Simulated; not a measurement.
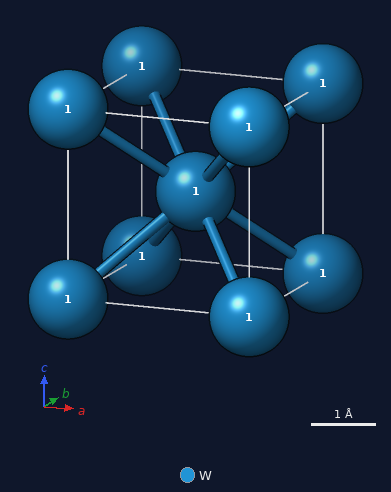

*The starting structure (ball-and-stick view of the cell 2 times as large as that of the calculation, set on its symmetry axes, seen slightly off an axis; atoms are numbered from 1 in the order of the input). An atom can appear more than once, as a periodic image.*

Run report: W, geometry relaxation

- system: W (1 atom in the cell)
- method: DFT, PBEsol, PAW with the program's default frozen-core files, scalar-relativistic, no spin polarisation

The structure was built on a prototype by a generator; it need not be a known phase. Its volume is 0.92 times that of the source entry. It belongs to a series of runs on one base structure; here: bcc relaxed under pressure, PAW files. Figures and captions count atoms from 1; the log counts them from 0 in places.

### Output
```
Engine: dft, aarch64-unknown-linux-gnu
Pseudopotentials: kind: paw
Pseudopotential: W, paw, valence charge 14, recommended cutoff 420 eV (normal), W.paw
Functional definition: PBEsol
  exchange = pbesol_x
  correlation = pbesol_c
Crystal: 1 atoms, lattice volume = 14.663 Å³
Basis set: ecut = 420 eV, 321 PW (Γ), exchange–correlation on 36×36×36 points (8 copies of the dense FFT grid, shifted against one another)
Bands: 11, of which v1, the nominal top of the filled ones, is band 7 counted from 1 (6 counted from 0)
Symmetry: 48 space group operations
Space group: Im-3m (ITA 229), of the structure as read, at distance tolerance 2.4e-5 Å
k-points: 195 of 5832
Non-local potential: W, projectors of the file, l = 0: 3, l = 1: 2, l = 2: 2, l = 3: 1
PAW form: soft (Blöchl's): semilocal exchange-correlation on the pseudo side does not see the compensation charge
PAW frozen core: W, regenerated for the run's functional, and the local potential with it (the file was generated under x = pbe(κ = 0.804, μ = 0.2195149727645171), c = pbe(β = 0.06672455060314922))
PAW one-centre angular grid: W, 590 points (default); XC on 64 Gauss nodes
Initial density: superposition of atomic densities (neutral atoms: chi_scale 0, normalization atom), corrected by the library's trained network
Initial wavefunctions: pseudopotential atomic-orbital guess
Functional: x = pbesol(κ = 0.804, μ = 0.12345679012345678), c = pbesol(β = 0.046)
SCF iter   1: F=—  HF=-10256.493922 eV  |F-HF|=—  |Δ(HF+E_count)|=         —  Δρ=2.24e-3  dr2=1.46e-4  ethr=1.77e-3  ⟨swp⟩=5.0  Hψ=11281  notcnv=0
preconditioner: auto → none  [metal: Δε(μ)=0.021 eV  Ē_g=9.816 eV  σ=0.100 eV  W_gap=0.05  n_scr=0 (ndim 8)  ℏωp=23.8 eV  f_vac=0.000  D(μ)=0.57/eV (n_scr^D=0)]
SCF iter   2: F=—  HF=-10256.493711 eV  |F-HF|=—  |Δ(HF+E_count)|=   2.11e-4  Δρ=1.16e-3  dr2=4.08e-5  ethr=1.04e-6  ⟨swp⟩=2.2  Hψ=4858  notcnv=0
SCF iter   3: F=—  HF=-10256.493751 eV  |F-HF|=—  |Δ(HF+E_count)|=   3.96e-5  Δρ=2.91e-4  dr2=6.00e-6  ethr=2.92e-7  ⟨swp⟩=2.0  Hψ=3274  notcnv=0
SCF iter   4: F=—  HF=-10256.493751 eV  |F-HF|=—  |Δ(HF+E_count)|=   2.42e-7  Δρ=8.35e-5  dr2=7.42e-7  ethr=4.28e-8  ⟨swp⟩=2.3  Hψ=2788  notcnv=0
iter 5 did not close the SCF: its close was put off for the readings that it lacked (scf_convergence_deferred on its scf_iter line)
SCF iter   5: F=-10256.493750 eV  HF=-10256.493750 eV  |F-HF|=7.84e-8  |Δ(HF+E_count)|=   3.26e-7  Δρ=2.71e-5  dr2=9.24e-8  ethr=5.30e-9  ⟨swp⟩=2.0  Hψ=3503  notcnv=0
SCF iter   6: F=-10256.493750 eV  HF=-10256.493750 eV  |F-HF|=7.98e-9  |Δ(HF+E_count)|=   4.05e-8  Δρ=8.73e-6  dr2=9.48e-9  ethr=6.60e-10  ⟨swp⟩=5.9  Hψ=11667  notcnv=0
SCF 1 converged in 6 iterations: F = -10256.493750 eV  dr2 = 9.48e-9
  greatest PAW one-centre occupation: 1.000 electrons in one spin orbital (limit 2), on the W atom at site 0 (counted from 0), in its partial waves of l = 0
relax step   1: F+E_penalty+E_count = -10256.49375026 eV  Δ(F+E_penalty+E_count) = +0.000e0 eV  max|allowed force component| = 0.000e0 eV/Å  Δτ_max = 0.0000 Å  P = +25.306 GPa  Ω = 14.663 Å³  (6 SCF iters, dr2 threshold 1.00e-7 eV, accepted)
Crystal: 1 atoms, lattice volume = 13.966 Å³
Basis set: ecut = 420 eV, 249 PW (Γ), exchange–correlation on 36×36×36 points (8 copies of the dense FFT grid, shifted against one another)
Initial density: handed on by an earlier stage of this run
Initial wavefunctions: those handed on with the density
iter 1 solved again at ethr=8.15e-7 eV; its pass at ethr=3.10e-3 eV (dr2=1.14e-4 eV) is discarded
SCF iter   1: F=—  HF=-10256.336801 eV  |F-HF|=—  |Δ(HF+E_count)|=         —  Δρ=1.77e-3  dr2=1.49e-4  ethr=8.15e-7  ⟨swp⟩=2.1  Hψ=16274  notcnv=0
preconditioner: auto → none  [metal: Δε(μ)=0.005 eV  Ē_g=10.305 eV  σ=0.100 eV  W_gap=0.01  n_scr=0 (ndim 8)  ℏωp=24.3 eV  f_vac=0.000  D(μ)=0.57/eV (n_scr^D=0)]
SCF iter   2: F=—  HF=-10256.336877 eV  |F-HF|=—  |Δ(HF+E_count)|=   7.59e-5  Δρ=8.00e-4  dr2=1.68e-5  ethr=8.15e-7  ⟨swp⟩=2.0  Hψ=3483  notcnv=0
SCF iter   3: F=—  HF=-10256.336921 eV  |F-HF|=—  |Δ(HF+E_count)|=   4.40e-5  Δρ=1.51e-4  dr2=6.60e-7  ethr=1.20e-7  ⟨swp⟩=2.0  Hψ=2340  notcnv=0
SCF iter   4: F=-10256.336923 eV  HF=-10256.336923 eV  |F-HF|=2.12e-9  |Δ(HF+E_count)|=   1.40e-6  Δρ=8.37e-6  dr2=2.14e-9  ethr=7.14e-10  ⟨swp⟩=9.1  Hψ=14723  notcnv=0
SCF 2 converged in 4 iterations: F = -10256.336923 eV  dr2 = 2.14e-9
relax step   2: F+E_penalty+E_count = -10256.33692273 eV  Δ(F+E_penalty+E_count) = +1.568e-1 eV  max|allowed force component| = 0.000e0 eV/Å  Δτ_max = 0.0000 Å  P = +47.824 GPa  Ω = 13.966 Å³  energy of the carried Pulay correction = +3.252e-4 eV  (4 SCF iters, dr2 threshold 1.00e-7 eV, rejected (line search))
Crystal: 1 atoms, lattice volume = 14.480 Å³
iter 1 solved again at ethr=9.93e-7 eV; its pass at ethr=3.10e-3 eV (dr2=1.39e-4 eV) is discarded
SCF iter   1: F=—  HF=-10256.461860 eV  |F-HF|=—  |Δ(HF+E_count)|=         —  Δρ=1.32e-3  dr2=9.13e-5  ethr=9.93e-7  ⟨swp⟩=2.4  Hψ=15645  notcnv=0
preconditioner: auto → none  [metal: Δε(μ)=0.016 eV  Ē_g=9.943 eV  σ=0.100 eV  W_gap=0.04  n_scr=0 (ndim 8)  ℏωp=23.9 eV  f_vac=0.000  D(μ)=0.57/eV (n_scr^D=0)]
SCF iter   2: F=—  HF=-10256.461899 eV  |F-HF|=—  |Δ(HF+E_count)|=   3.93e-5  Δρ=5.93e-4  dr2=9.80e-6  ethr=6.52e-7  ⟨swp⟩=2.0  Hψ=3478  notcnv=0
SCF iter   3: F=—  HF=-10256.461925 eV  |F-HF|=—  |Δ(HF+E_count)|=   2.53e-5  Δρ=1.18e-4  dr2=4.20e-7  ethr=7.00e-8  ⟨swp⟩=2.0  Hψ=2346  notcnv=0
SCF iter   4: F=—  HF=-10256.461927 eV  |F-HF|=—  |Δ(HF+E_count)|=   2.58e-6  Δρ=6.28e-6  dr2=1.20e-9  ethr=3.00e-9  ⟨swp⟩=2.0  Hψ=2404  notcnv=0
SCF iter   5: F=—  HF=-10256.461927 eV  |F-HF|=—  |Δ(HF+E_count)|=  5.22e-10  Δρ=4.25e-7  dr2=2.48e-11  ethr=8.58e-12  ⟨swp⟩=2.0  Hψ=3548  notcnv=0
SCF iter   6: F=-10256.461927 eV  HF=-10256.461927 eV  |F-HF|=0.00e0  |Δ(HF+E_count)|=  9.09e-12  Δρ=1.39e-8  dr2=1.15e-14  ethr=1.00e-12  ⟨swp⟩=5.9  Hψ=8069  notcnv=0
SCF 3 converged in 6 iterations: F = -10256.461927 eV  dr2 = 1.15e-14
relax step   3: F+E_penalty+E_count = -10256.46192711 eV  Δ(F+E_penalty+E_count) = +3.182e-2 eV  max|allowed force component| = 0.000e0 eV/Å  Δτ_max = 0.0000 Å  P = +30.732 GPa  Ω = 14.480 Å³  energy of the carried Pulay correction = +8.375e-5 eV  (6 SCF iters, accepted)
Crystal: 1 atoms, lattice volume = 14.471 Å³
iter 1 solved again at ethr=5.72e-10 eV; its pass at ethr=3.10e-3 eV (dr2=8.01e-8 eV) is discarded
SCF iter   1: F=—  HF=-10256.460216 eV  |F-HF|=—  |Δ(HF+E_count)|=         —  Δρ=2.20e-5  dr2=2.26e-8  ethr=5.72e-10  ⟨swp⟩=2.3  Hψ=14298  notcnv=0
preconditioner: auto → none  [metal: Δε(μ)=0.015 eV  Ē_g=9.947 eV  σ=0.100 eV  W_gap=0.04  n_scr=0 (ndim 8)  ℏωp=23.9 eV  f_vac=0.000  D(μ)=0.57/eV (n_scr^D=0)]
SCF iter   2: F=-10256.460219 eV  HF=-10256.460219 eV  |F-HF|=6.48e-9  |Δ(HF+E_count)|=   2.74e-6  Δρ=1.01e-5  dr2=2.82e-9  ethr=1.61e-10  ⟨swp⟩=7.1  Hψ=10184  notcnv=0
SCF 4 converged in 2 iterations: F = -10256.460219 eV  dr2 = 2.82e-9
relax step   4: F+E_penalty+E_count = -10256.46021881 eV  Δ(F+E_penalty+E_count) = +1.708e-3 eV  max|allowed force component| = 0.000e0 eV/Å  Δτ_max = 0.0000 Å  P = +31.005 GPa  Ω = 14.471 Å³  energy of the carried Pulay correction = +8.785e-5 eV  (2 SCF iters, dr2 threshold 1.00e-7 eV, accepted)
Initial wavefunctions: pseudopotential atomic-orbital guess (no wavefunctions were taken with the density)
iter 1 solved again at ethr=6.92e-8 eV; its pass at ethr=3.10e-3 eV (dr2=9.68e-6 eV) is discarded
SCF iter   1: F=—  HF=-10256.460126 eV  |F-HF|=—  |Δ(HF+E_count)|=         —  Δρ=3.00e-5  dr2=2.12e-8  ethr=6.92e-8  ⟨swp⟩=3.1  Hψ=17156  notcnv=0
SCF iter   2: F=—  HF=-10256.460131 eV  |F-HF|=—  |Δ(HF+E_count)|=   4.48e-6  Δρ=1.39e-5  dr2=3.75e-9  ethr=1.51e-10  ⟨swp⟩=2.0  Hψ=3398  notcnv=0
SCF iter   3: F=—  HF=-10256.460131 eV  |F-HF|=—  |Δ(HF+E_count)|=   2.81e-9  Δρ=1.36e-6  dr2=4.59e-11  ethr=2.68e-11  ⟨swp⟩=3.0  Hψ=3486  notcnv=0
SCF iter   4: F=-10256.460131 eV  HF=-10256.460131 eV  |F-HF|=3.64e-12  |Δ(HF+E_count)|=  6.73e-11  Δρ=1.93e-7  dr2=1.38e-12  ethr=1.00e-12  ⟨swp⟩=6.2  Hψ=9055  notcnv=0
SCF 5 converged in 4 iterations: F = -10256.460131 eV  dr2 = 1.38e-12
relax step   5: F+E_penalty+E_count = -10256.46013083 eV  Δ(F+E_penalty+E_count) = +8.799e-5 eV  max|allowed force component| = 0.000e0 eV/Å  Δτ_max = 0.0000 Å  P = +31.006 GPa  Ω = 14.471 Å³  stress off target by 5.52e-3 GPa  SCF on the basis re-selected at this cell (its energy is not comparable with the rows above)  (4 SCF iters)
```

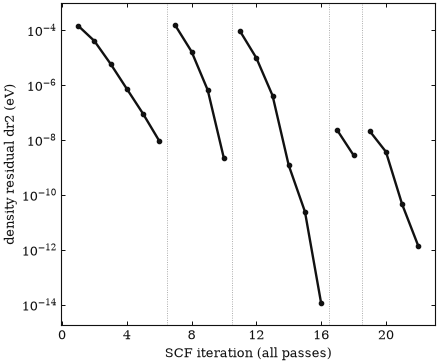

*Convergence of the self-consistent field: density residual dr2 against the SCF iteration. The dotted lines part the SCF passes of the relaxation: geometry steps, rejected trials and re-solves on a re-selected basis.*

The 5 passes take 2 to 6 iterations each, 22 in all.

```
basis re-selected at this cell: Δ(F+E_penalty+E_count) = +8.799e-5 eV, ΔP = +0.001 GPa vs the last step (what re-selecting the basis moved, of the pressure what is left beyond the Pulay correction that the steps carried, after the strain that the cell walked since its last selection, with what the two solves' SCF thresholds leave and, on support functions, any second-order correction that the steps lacked; it is no measure of the basis error at this ecutwfc). This SCF's stress stands 5.52e-3 GPa from its target on what of the cell is left free (relax.cell.stress_tol is 3.00e-2 GPa) and its largest allowed force component is 0.00e0 eV/Å (relax.f_tol is 5.00e-3 eV/Å): within both
SCF converged after 4 iterations
Free energy (F): -10256.460131 eV
Harris-Foulkes:  -10256.460131 eV  (|F-HF|=3.64e-12)
Internal energy: -10256.442217 eV  (E = F + TS)
E sigma→0 (E₀):  -10256.451174 eV
Entropy (-TS):   -0.017914 eV (-17.914 meV/atom)
Fermi energy:    24.874543 eV
--- Per-component energies (eV) ---
  E_band       = -50.755931
  E_kinetic    = 455.308354
  E_local      = -537.655347  (includes V_loc(G=0)·N_el)
  E_nonlocal   = 3.563759
  E_hartree    = 198.294683
  E_xc         = -266.987883
  E_vxc        = -240.927738  (∫ρ·V_xc dr)
  E_paw        = -8436.527506  (= ΣΔE_a)
  E_vpaw       = -127.634276  (= ΣTr[D̂ρ^β])
  E_aug_tail   = -0.000060  (compensation charges beyond the density's cutoff)
  E_ewald      = -1672.660010
  E_core_change = 0.221792  (= ΣΔE_core)
  E_smearing   = -0.017914  (= −TS)
  E_closure    = 0.000000  (closes the sum)
  Σ components = -10256.460131   (vs F -10256.460131, Δ=0.00e0)
--- Forces (eV/Å), atoms counted from 1 ---
  atom   1  W      0.00000000    -0.00000000    -0.00000000
  max |Σ_I F_I| component: 3.33e-31 eV/Å
--- Stress (GPa, compression-positive) ---
       31.005516      -0.000000       0.000000
       -0.000000      31.005516      -0.000000
        0.000000       0.000000      31.005516
  P = ⅓ Tr σ = 31.0055 GPa (310.055 kbar)
--- Band table (eV; the first three rows and the last of 195) ---
  k-point 0: bands = ["-49.1135", "-12.5403", "-12.5403", "-12.5403", "14.7351", "23.4529", "23.4529", "23.4529", "27.3043", "27.3043", "39.5912"]
  k-point 1: bands = ["-49.1075", "-12.5982", "-12.5578", "-12.5407", "14.9039", "23.3479", "23.4304", "23.6173", "27.1281", "27.3046", "39.7407"]
  k-point 2: bands = ["-49.0902", "-12.7631", "-12.6082", "-12.5419", "15.3881", "23.0589", "23.3317", "24.1047", "26.7597", "27.3144", "40.1263"]
  k-point 194: bands = ["-48.7642", "-13.7422", "-13.7422", "-13.7422", "18.2365", "18.2365", "30.7261", "30.7261", "30.7261", "33.9070", "33.9070"]
--- Relaxed structure (4 steps of the walk, 3 accepted, 1 SCFs on fresh bases) ---
  F+E_penalty+E_count = -10256.46013083 eV   max|allowed force component| = 0.000e0 eV/Å   (the final SCF, on the basis selected at the relaxed cell)
  cell:  # Å, volume = 14.4714 Å³
    - [-1.5351475420365082, 1.5351475420365082, 1.5351475420365082]
    - [1.5351475420365082, -1.5351475420365082, 1.5351475420365082]
    - [1.5351475420365082, 1.5351475420365082, -1.5351475420365082]
  atoms:
    - { symbol: W, position: [0.0, 0.0, 0.0] }
```

### File v_z.tsv
```
# z_ang	v_es[eV]	v_tot[eV]
# format = dft-planar-average/11
# xc	pbesol
# density_cutoff_ev	1680
# datasets	W=:simpson_from_first_knot:soft:shift=-887417
# lattice	-1.535147542	1.535147542	1.535147542
# lattice	1.535147542	-1.535147542	1.535147542
# lattice	1.535147542	1.535147542	-1.535147542
# sites	1
# site	74	0.000000000	0.000000000	0.000000000
0.000000	1.213429e0	-1.592312e1
0.147720	1.746017e0	-1.523808e1
0.295439	3.300521e0	-1.322515e1
0.443159	5.749283e0	-1.004035e1
0.590879	8.871769e0	-5.987525e0
0.738598	1.234904e1	-1.526201e0
0.886318	1.575665e1	2.753960e0
1.034037	1.859959e1	6.237454e0
1.181757	2.041827e1	8.415480e0
1.329477	2.101500e1	9.119773e0
1.477196	2.041827e1	8.415480e0
1.624916	1.859959e1	6.237454e0
1.772636	1.575665e1	2.753960e0
1.920355	1.234904e1	-1.526201e0
2.068075	8.871769e0	-5.987525e0
2.215795	5.749283e0	-1.004035e1
2.363514	3.300521e0	-1.322515e1
2.511234	1.746017e0	-1.523808e1
```

### Trajectory as extended XYZ (Å, eV, eV/Å), 5 frames, from step=1 to step=5
```
1
Lattice="-1.5419 1.5419 1.5419 1.5419 -1.5419 1.5419 1.5419 1.5419 -1.5419" Properties=species:S:1:pos:R:3:forces:R:3 step=1 energy=-10256.49375 pressure_GPa=25.31
W     0.0000    0.0000    0.0000    0.0000   0.0000   0.0000
1
Lattice="-1.5171 1.5171 1.5171 1.5171 -1.5171 1.5171 1.5171 1.5171 -1.5171" Properties=species:S:1:pos:R:3:forces:R:3 step=2 energy=-10256.33692 pressure_GPa=47.82 accepted=F
W     0.0000    0.0000    0.0000    0.0000   0.0000   0.0000
1
Lattice="-1.5355 1.5355 1.5355 1.5355 -1.5355 1.5355 1.5355 1.5355 -1.5355" Properties=species:S:1:pos:R:3:forces:R:3 step=3 energy=-10256.46193 pressure_GPa=30.73
W     0.0000    0.0000    0.0000    0.0000   0.0000   0.0000
1
Lattice="-1.5351 1.5351 1.5351 1.5351 -1.5351 1.5351 1.5351 1.5351 -1.5351" Properties=species:S:1:pos:R:3:forces:R:3 step=4 energy=-10256.46022 pressure_GPa=31.00
W     0.0000    0.0000    0.0000    0.0000   0.0000   0.0000
1
Lattice="-1.5351 1.5351 1.5351 1.5351 -1.5351 1.5351 1.5351 1.5351 -1.5351" Properties=species:S:1:pos:R:3:forces:R:3 step=5 energy=-10256.46013 pressure_GPa=31.01
W     0.0000    0.0000    0.0000    0.0000   0.0000   0.0000
```

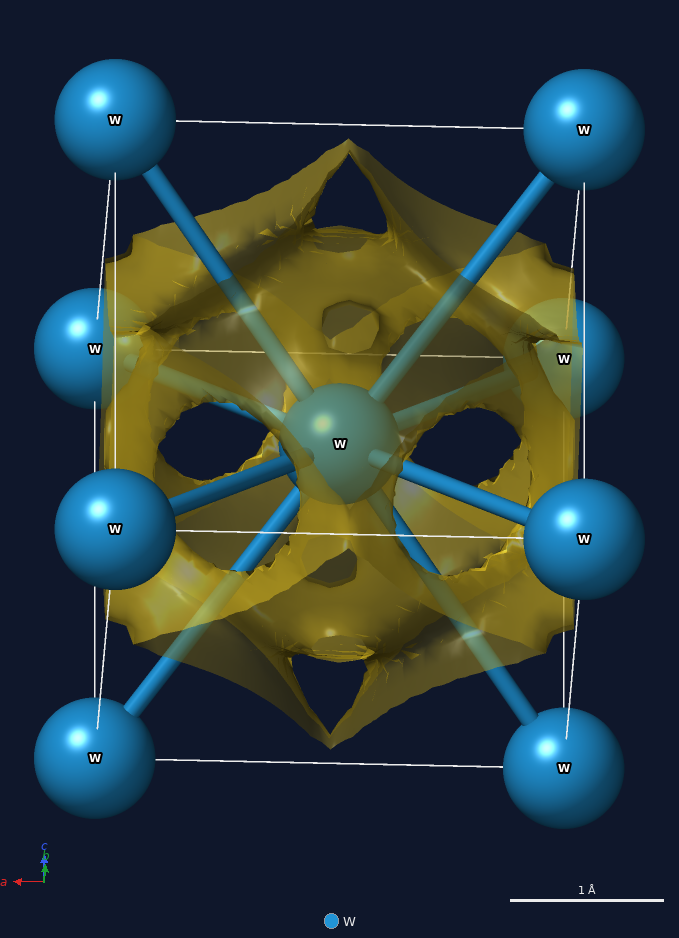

*Isosurface of the ELF at 0.4 (yellow), seen at an oblique angle. Only the valence region is drawn (cores and ρ < 0.01 e/Å³ removed). Sticks mark near contacts. The outline is the cell set on symmetry axes.*

Values along some short contacts: W–W (2.66 Å): the ELF is about 0.35 at the midpoint, which marks metallic bonding. The plotted fields are those of the smooth pseudo-waves, so they aren't physical inside the PAW spheres.

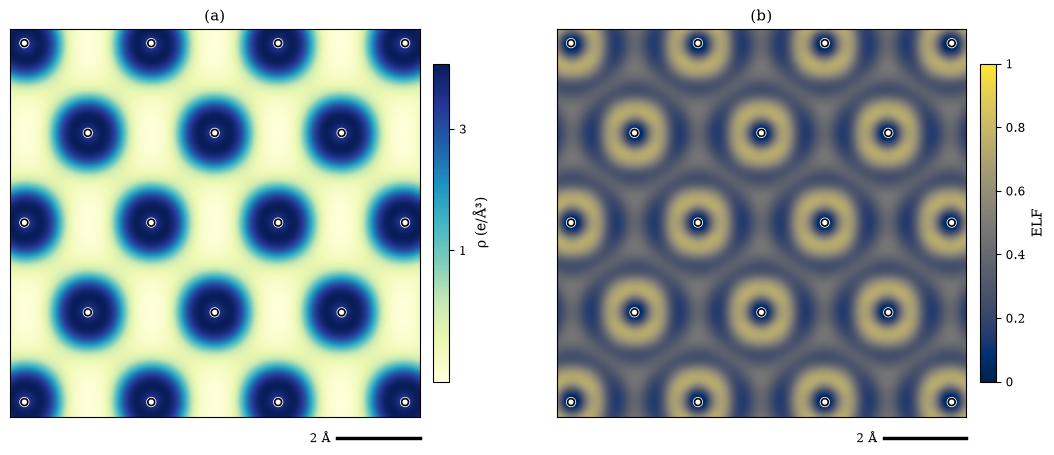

*(a) valence electron density; (b) ELF on the (110) plane of the conventional cell. Circles mark the nuclei in the plane (W).*

Atoms in the plane: W. Away from the nuclei the density in this plane falls to 0.3 e/Å³ at its lowest. The strong features right at W lie inside the PAW spheres (semicore, d or f shells) and say nothing about bonding.

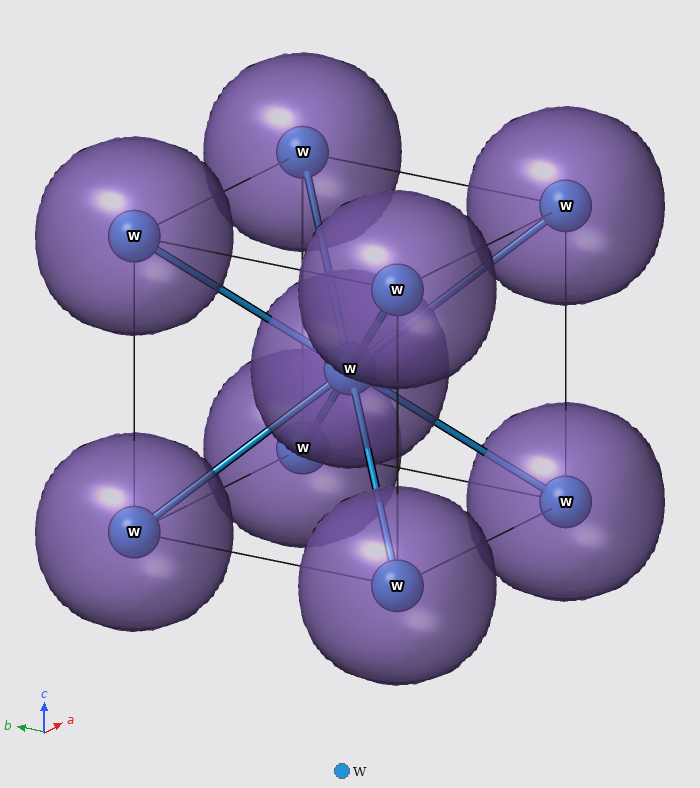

*Isosurface of the valence electron density at 0.8 e/Å³ (purple), seen at an oblique angle. Sticks mark near contacts. The outline is the cell set on symmetry axes.*

At this value the density breaks into separate islands; it holds about 65 % of the electrons treated as valence (semicore included). It is pinched off along the W–W (2.66 Å) contacts. On the grid the lowest density along these lines, outside the cores, is 0.47 e/Å³ (W–W, 2.66 Å).

This output came from the following input.

### Input
```yaml
crystal:
  lattice:
    - [-1.5418896847, 1.5418896847, 1.5418896847]
    - [1.5418896847, -1.5418896847, 1.5418896847]
    - [1.5418896847, 1.5418896847, -1.5418896847]
  atoms:
    - { symbol: W, position: [0.0, 0.0, 0.0] }
kpoints:
  mp_grid: { grid: [18, 18, 18] }
scf:
  occupations: { method: fermi_dirac, width: 0.1 }
hamiltonian:
  xc: pbesol
  pseudopotentials: { kind: paw }
output:
  forces: true
  stress: true
  eigenvalues: true
  write_density: true
  write_potential: true
  elf: true
  volumetric_format: npy
relax:
  f_tol: 0.005
  max_steps: 40
  cell: { p_target: 31.0, stress_tol: 0.03 }
```

Run as:
```bash
dft run input.yaml --threads 1 --pin off --max-ram 3584MiB --backend cpu --events-out ev --progress --plain --runs-dir out
```

### Summary

```tsv
quantity	value
outcome	converged
space group (tolerance 0.01 Å)	Im-3m (229)
electrons treated	14
free energy	−10256.4601 eV
Fermi energy	24.875 eV
pressure	31.01 GPa
final volume	14.47 Å³
largest force (length of the vector) at the end	under 0.001 eV/Å
final cell	a = 2.659 Å, b = 2.659 Å, c = 2.659 Å, α = 109.47°, β = 109.47°, γ = 109.47°
hardware	1 thread of Arm Neoverse V2, 112 GiB of memory available, shared host
wall time	9.1 s
peak memory	0.31 GiB
```

Spin–orbit coupling is left out, which matters for W. The cell was relaxed to the target pressure of the input; what is minimised is then the enthalpy E + pV.
